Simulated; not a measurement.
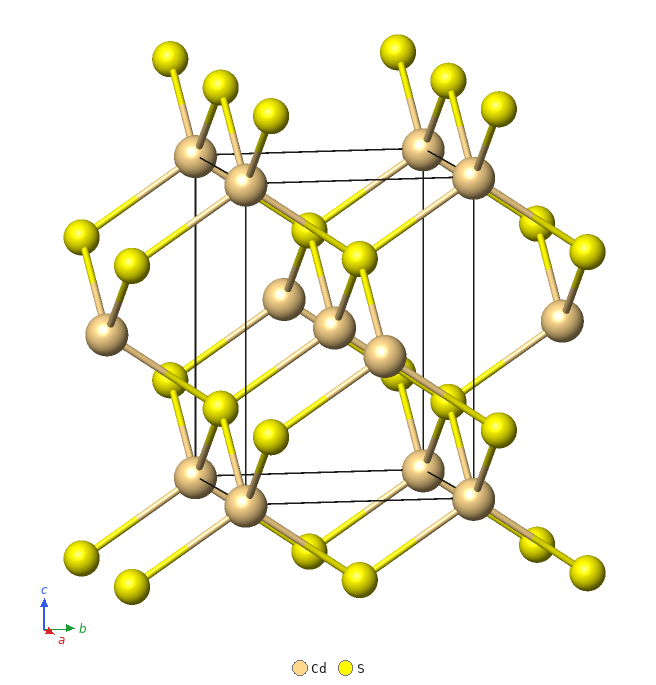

The structure above is drawn in ball-and-stick style and viewed slightly off an axis. The conventional unit cell is outlined; an atom on or near a face, edge or corner is repeated at each equivalent position. Outside the box, the atoms bonded to those within are drawn.

CdS, space group Imm2 (No. 44), a = 4.070 Å, b = 4.243 Å, c = 5.878 Å, α = 90.00°, β = 90.00°, γ = 90.00°. The structure was taken from a structure type filled with these elements by a generator (whether the compound takes this form wasn't checked). The cell was then strained or its atoms displaced on purpose. It was run through an electronic-structure code as a DFT input.

This one geometry was computed with an electronic-structure code (DFT, plane waves, PAW) at three levels of theory: PBE, r2SCAN and HSE06. It was relaxed with r2SCAN and then strained.

> How does the band gap change with the level of theory?

PBE: a gap of 1.00 eV, direct; r2SCAN: a gap of 1.45 eV, direct; HSE06: a gap of 2.01 eV, direct.

> Collect the results in a table.

| level | cutoff (eV) | k-mesh of the run's cell | gap (eV) | pressure (GPa) |
| --- | --- | --- | --- | --- |
| PBE | 420 | 8×8×8 | 1.00 | 1.4 |
| r2SCAN | 500 | 8×8×8 | 1.45 | 0.0 |
| HSE06 | 420 | 6×6×6 | 2.01 | 0.2 |

Gaps are taken on the k-mesh, the band path or extra points of each run.

Wall times with 2 atoms in the input: PBE single point, 2 s; r2SCAN single point, 5.5 s; HSE06 single point, 40 s. They ran on 4 threads of Arm Neoverse V2. Launch command: `dft run input.yaml --threads 4 --pin off --max-ram 3686MiB --backend cpu --events-out ev --progress --plain --runs-dir out`. Each time covers all that its run computed. The hosts were shared, and the program was a development build.
